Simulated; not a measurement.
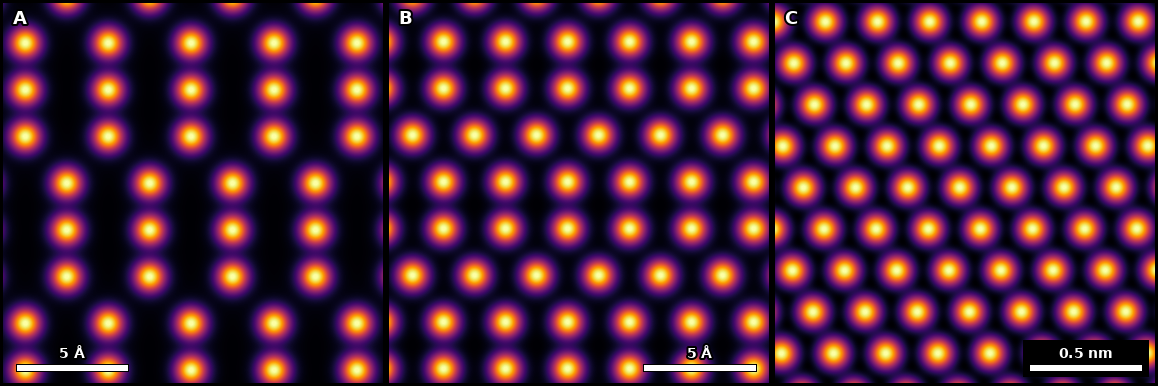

Three views of Ba (P6/mmm, No. 191) along different zone axes. Simulated incoherent Z contrast: every atom adds Z^1.7 spread by a probe of 1.03 Å full width; channelling and multiple scattering are left out. The probe carries 15 % of its weight in a tail 2.5 times as wide. The display is stretched by a gamma of 0.8; percentages refer to the linear signal. Structure used: coordinates from a relaxation with DFT, BLYP, plane waves (420 eV) with PAW, scalar-relativistic; the starting structure was generated, so it need not be a known form of this composition.

```cif
data_structure
_symmetry_space_group_name_H-M 'P 1'
_symmetry_Int_Tables_number 1
_cell_length_a 7.3060
_cell_length_b 7.3060
_cell_length_c 4.3584
_cell_angle_alpha 90.000
_cell_angle_beta 90.000
_cell_angle_gamma 120.000
_cell_volume 201.47
loop_
_atom_site_label
_atom_site_type_symbol
_atom_site_fract_x
_atom_site_fract_y
_atom_site_fract_z
_atom_site_occupancy
Ba1 Ba 0.00000 0.00000 0.00000 1
Ba2 Ba 0.33333 0.66667 0.50000 1
Ba3 Ba 0.66667 0.33333 0.50000 1
```

### Match the panels to the zone axes [101], [102] and [201].

A is [101]: projected cell 3.74 × 6.60 Å, 106°, plane group c2mm. B is [102]: projected cell 2.80 × 6.33 Å, 90°, plane group p2mm. C is [201]: projected cell 2.09 × 2.35 Å, 116°, plane group c2mm.

The BLYP relaxation behind this (3 atoms in its input) took 12 s of wall time on 2 threads of Arm Neoverse V1. Launch command: `dft run input.yaml --threads 2 --pin off --max-ram 5120MiB --backend cpu --events-out ev --progress --plain --runs-dir out`. The host was shared, so the time is rough. The program was a development build.
